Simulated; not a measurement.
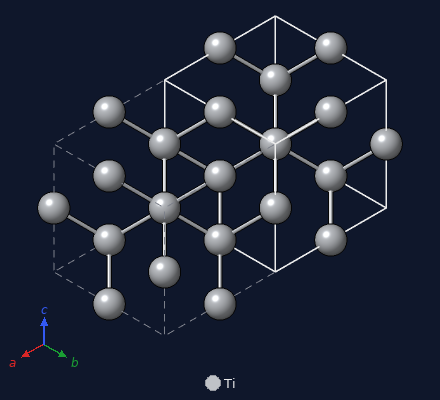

Ti (Fd-3m, No. 227): the input geometry of an electronic-structure calculation (not necessarily at equilibrium); the starting structure was generated, so it need not be a known form of this composition.

```
Ti
1.0
     5.98647    0.00000    0.00000
     0.00000    5.98647    0.00000
     0.00000    0.00000    5.98647
Ti
8
Cartesian
  4.4899 4.4899 4.4899
  0.0000 2.9932 0.0000
  4.4899 1.4966 1.4966
  0.0000 0.0000 2.9932
  1.4966 4.4899 1.4966
  2.9932 2.9932 2.9932
  1.4966 1.4966 4.4899
  2.9932 0.0000 0.0000
```

### What will a Z-contrast image along [111] show? Simulated incoherent Z contrast: every atom adds Z^1.7 spread by a probe of 1.14 Å full width; channelling and multiple scattering are left out. The probe carries 15 % of its weight in a tail 2.5 times as wide. A slight drift was added.

The columns repeat on a hexagonal net with a repeat of 2.44 Å (plane group p6mm). All columns are alike (Ti). The shortest distance between visible columns is 2.44 Å in projection. Along the beam the structure repeats every 10.37 Å (by the cell; the image doesn't show it).

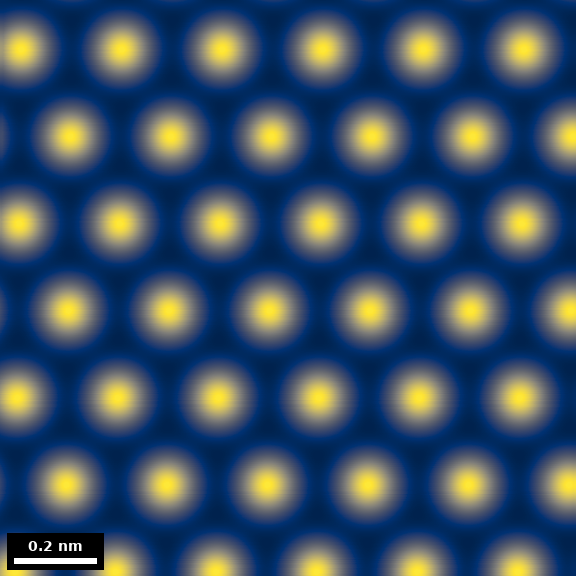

The simulated image.

A run of the calculation behind this (2 atoms in its input) took 37 s of wall time on 2 threads of Arm Neoverse V1, with a peak memory of 0.6 GiB. The command was `dft run input.yaml --threads 2 --pin off --max-ram 6144MiB --backend cpu --events-out ev --progress --plain --runs-dir out`. The host was shared with other jobs. The program was a development build.
